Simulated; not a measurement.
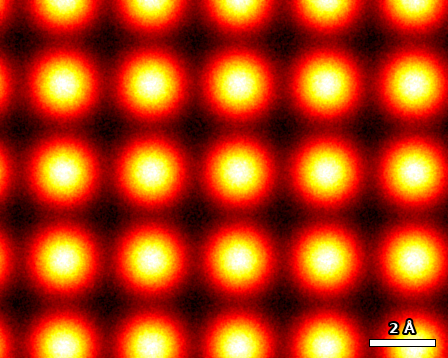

Z-contrast image of Nb (Pm-3m, No. 221) along [001]. Simulation: incoherent imaging, intensity Z^1.6 per atom, probe width 1.30 Å, thin sample. The display is stretched by a gamma of 0.65; percentages refer to the linear signal. Shot noise was added. Structure: the end point of a relaxation with DFT, RPBE, plane waves (420 eV) with PAW, scalar-relativistic; the starting structure was generated, so it need not be a known form of this composition.

**Interpret the image.**

The columns repeat on a square net with a repeat of 2.74 Å (plane group p4mm). All columns are alike (Nb). The shortest distance between visible columns is 2.74 Å in projection. Along the beam the structure repeats every 2.74 Å.

The RPBE relaxation behind this took 2.7 s on 2 threads (processor not recorded). The program was a development build.
